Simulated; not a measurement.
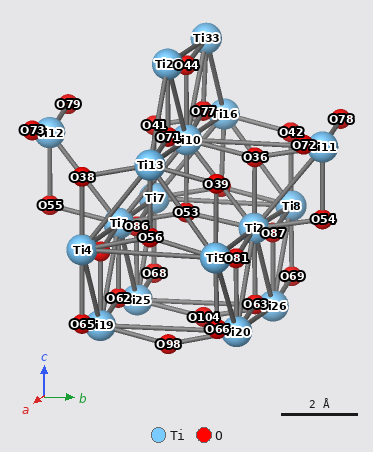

Starting structure of a defect cell of composition Ti₃₅O₇₁. The picture is a ball-and-stick view of the atoms within 5.0 Å of the atom that moves most (axes of the cell of the calculation (origin shifted)), seen from a free direction.

The calculation used DFT, PBEsol, PAW, plane waves.

Set-up: plane-wave cutoff 420 eV; k-point mesh 1 × 1 × 1; mesh shifted by (0.25, 0.25, 0.25); collinear spin; atoms relaxed in a fixed cell; force threshold 0.03 eV/Å; at most 80 steps.

```xyz
106
Lattice="11.3113 0.0000 0.0000 0.0000 11.3113 0.0000 0.0000 0.0000 9.5484" Properties=species:S:1:pos:R:3 pbc="T T T"
Ti   11.2978    0.0278    0.0113
Ti   11.2969    3.7582    0.0658
Ti   11.2931    7.5225    9.5346
Ti    3.7339    0.0189    0.0002
Ti    3.7899    3.7157    9.5224
Ti    3.7572    7.5739    0.0140
Ti    7.5459   11.3028    9.5374
Ti    7.5110    3.7541    9.5154
Ti    7.5336    7.5310    9.5233
Ti   11.2674    1.8859    2.3696
Ti    0.0004    5.6518    2.3685
Ti    0.0393    9.4430    2.3870
Ti    3.7773    1.9054    2.3957
Ti    3.7973    5.6663    2.3892
Ti    3.7620    9.4485    2.3735
Ti    7.5351    1.9171    2.3662
Ti    7.5769    5.6506    2.3913
Ti    7.5225    9.4058    2.3384
Ti    1.8943    0.0316    7.1482
Ti    1.8708    3.7822    7.1681
Ti    1.8874    7.5283    7.1610
Ti    5.6617    0.0053    7.1448
Ti    5.6575    3.7485    7.1664
Ti    5.6451    7.5262    7.1529
Ti    9.4100    0.0233    7.1300
Ti    9.4425    3.7818    7.1599
Ti    9.4250    7.5249    7.1694
Ti    1.8629    1.8768    4.7749
Ti    1.8643    5.6485    4.7981
Ti    1.8909    9.4083    4.7633
Ti    5.6717    1.8719    4.7789
Ti    5.6666    9.4210    4.8091
Ti    9.4023    1.9265    4.7706
Ti    9.4105    5.6809    4.7785
Ti    9.4288    9.4446    4.7712
O     0.0128    3.7829    1.9976
O    11.3087    7.5144    1.9628
O     3.7753    0.0302    1.9871
O     3.7794    3.7383    1.9841
O     3.7824    7.5166    1.9867
O     7.5607   11.3062    1.9664
O     7.5428    3.7562    1.9661
O     7.5179    7.5407    1.9884
O    11.2990    1.8825    4.3955
O     0.0425    5.6731    4.3542
O     0.0419    9.4052    4.3590
O     3.7879    1.9148    4.3545
O     3.7442    5.6558    4.3870
O     3.7830    9.4109    4.3303
O     7.5470    1.8678    4.3816
O     7.5577    5.6122    4.3822
O     7.5154    9.4629    4.3502
O    11.3052    1.8832    0.4037
O    11.2834    5.6413    0.3992
O    11.2944    9.4346    0.4092
O     3.7472    1.8971    0.4315
O     3.7430    5.6362    0.3876
O     3.7959    9.3987    0.3654
O     7.5645    1.8459    0.3873
O     7.5701    5.6490    0.4146
O     7.5267    9.4173    0.3732
O     0.0036    0.0183    7.5383
O    11.3088    3.7885    7.5551
O     0.0147    7.5601    7.5593
O     3.7715    0.0300    7.5426
O     3.7562    3.7545    7.5858
O     3.7999    7.5239    7.5687
O     7.5434   11.2960    7.5040
O     7.5226    3.7813    7.6057
O     7.5571    7.5470    7.5647
O     1.8887    1.8923    2.8086
O     1.8893    5.6350    2.7878
O     1.8676    9.4576    2.7898
O     5.6775    1.8836    2.7296
O     5.6633    5.6534    2.7884
O     5.6680    9.4333    2.7753
O     9.4481    1.8541    2.8085
O     9.4064    5.6343    2.7723
O     9.4456    9.4418    2.8016
O     1.8388    0.0209    9.1437
O     1.8627    3.7620    9.1520
O     1.9038    7.5190    9.1036
O     5.7158    0.0042    9.1299
O     5.6723    3.7846    9.1679
O     5.6527    7.5509    9.1834
O     9.4310    0.0000    9.1271
O     9.4499    3.7733    9.1518
O     9.4275    7.5268    9.0907
O     1.9095    0.0172    5.1531
O     1.8753    3.7682    5.1463
O     1.8653    7.5848    5.2047
O     5.6560   11.2923    5.1596
O     5.6680    3.7802    5.1989
O     5.6390    7.5168    5.1570
O     9.4417    0.0040    5.1909
O     9.4038    3.7917    5.1866
O     9.4185    7.5705    5.1738
O     1.9116    1.9080    6.7379
O     1.9239    5.6462    6.7586
O     1.8866    9.4101    6.7349
O     5.6483    1.8892    6.7166
O     5.6588    5.6403    6.7780
O     5.6713    9.4528    6.7419
O     9.4641    1.8680    6.7697
O     9.4095    5.6399    6.7707
O     9.4406    9.3931    6.7339
```

> Predict the outcome.

The largest move is that of O53, 0.64 Å along [0 −1 1]. Largest moves by element: O 0.64 Å, Ti 0.30 Å. The cell stays as it was. Near-neighbour distances that change, for instance: Ti2–O53 1.905 → 2.779 Å, Ti1–Ti10 3.003 → 3.494 Å, Ti1–Ti12 3.040 → 3.400 Å, Ti11–O54 1.969 → 2.273 Å. Near contacts open, among them: Ti2–O53 (1.91 → 2.78 Å). Bond angles that change, for instance: Ti1–O53–Ti10 102.0° → 148.4°, Ti10–O36–Ti11 157.6° → 140.5°, Ti2–O36–Ti10 100.3° → 115.0°. After 17 geometry steps the energy has fallen by 6.270 eV per cell of the calculation. Largest force component: 3.8 eV/Å at the start, 0.019 eV/Å at the end.

The end point in the same view:

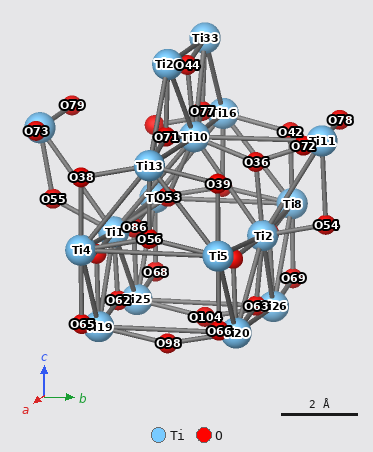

The PBEsol relaxation behind this (106 atoms in its input) took 32 s of wall time on one NVIDIA GB200 GPU, with 8 threads of Arm Neoverse V2. The command was `dft run in.yaml --threads 8 --pin off --max-ram 118750MiB --runs-dir r --events-out ev --progress --plain --backend cuda --devices 0, --max-vram 170GiB`. The host was shared with other jobs. The program was a development build.
